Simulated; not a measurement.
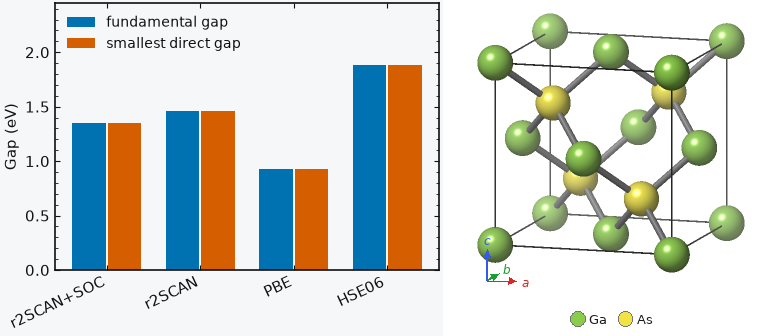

Gaps of GaAs, space group F-43m, 2 atoms in the cell, zincblende type, hydrostatic strain −2.0%, at several levels of theory on one cell (plane waves and PAW; edges over the mesh and the special points).

**How does the gap depend on the level, and does its kind change?**

In rising order: PBE 0.93 eV, r2SCAN+SOC 1.35 eV, r2SCAN 1.46 eV and HSE06 1.88 eV. It is direct at every level.

Time and hardware: 4 timed runs behind this took 1.2 to 24 s of wall time each, on 2 threads of AMD EPYC 7R13 (Zen 3), plus one NVIDIA H100 GPU for 2 of the runs. Shared hosts; development build.
